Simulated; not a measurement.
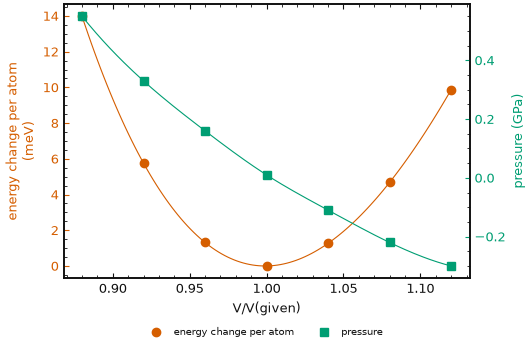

Caption: Energy change per atom and pressure against V/V(given) for K, space group P6/mmm (No. 191).

V(given) is 76.84 Å³/atom; the printed pressures vanish at a volume slightly off the minimum of the energy fit, as a finite basis (Pulay stress) and smearing make them.

A third-order Birch–Murnaghan fit gives V0 = 76.77 Å³/atom, B0 = 3.37 GPa and B′ = 3.7. The energy change per atom is 13.98 meV at V/V(given) 0.88 and 9.87 meV at 1.12; the lowest computed point is at V/V(given) 1.00 (0.00 meV). The pressure falls from 0.55 GPa at V/V(given) 0.88 to −0.30 GPa at 1.12, and changes sign near 1.00.

Calculation: plane-wave DFT, scalar-relativistic PAW made under PBE with cores redone for the functional, no dispersion; the given relaxed cell is scaled uniformly, energy at zero smearing counts from the unscaled cell, pressure at the given Fermi-Dirac smearing is positive in compression. Level: r2SCAN, no spin polarisation.

- wave cutoff: 500 eV
- smearing width: 0.1 eV
- k mesh: 6×6×8

The given structure:
```cif
data_structure
_symmetry_space_group_name_H-M 'P 1'
_symmetry_Int_Tables_number 1
_cell_length_a 7.6509
_cell_length_b 7.6509
_cell_length_c 4.5474
_cell_angle_alpha 90.000
_cell_angle_beta 90.000
_cell_angle_gamma 120.000
_cell_volume 230.53
loop_
_atom_site_label
_atom_site_type_symbol
_atom_site_fract_x
_atom_site_fract_y
_atom_site_fract_z
_atom_site_occupancy
K1 K 0.00000 0.00000 0.00000 1
K2 K 0.33333 0.66667 0.50000 1
K3 K 0.66667 0.33333 0.50000 1
```

One of the inputs:
```
crystal:
  lattice:
    - [7.5475154984, 0.0, 0.0]
    - [-3.7737577492, 6.5363401571, 0.0]
    - [0.0, 0.0, 4.4859676803]
  atoms:
    - { symbol: K, position: [1.0, 1.0, 1.0] }
    - { symbol: K, position: [0.3333333333, 0.6666666667, 0.5] }
    - { symbol: K, position: [0.6666666667, 0.3333333333, 0.5] }
hamiltonian:
  xc: r2scan
  pseudopotentials:
    kind: paw
    paw:
      K: "pseudopotentials/K.paw"
basis:
  ecutwfc: 500
  fft_grid_basis: typed
kpoints:
  mp_grid: { grid: [6, 6, 8], shift: [0, 0, 0] }
magnetization:
  spin_polarized: false
scf:
  occupations: { method: fermi_dirac, width: 0.1 }
  lower_state_search: "off"
output:
  stress: true
```

Command:
```bash
dft run input.yaml --threads 1 --pin off --max-ram 3584MiB --backend cpu --events-out ev --progress --plain --runs-dir out
```

Timing: 7 timed runs behind this (r2SCAN equation of state; inputs of 3 atoms) took 27 to 35 s of wall time each (median 31 s), on one thread of Intel Xeon Platinum 8259CL (Skylake/Cascade Lake). The hosts were shared, and the program was a development build.
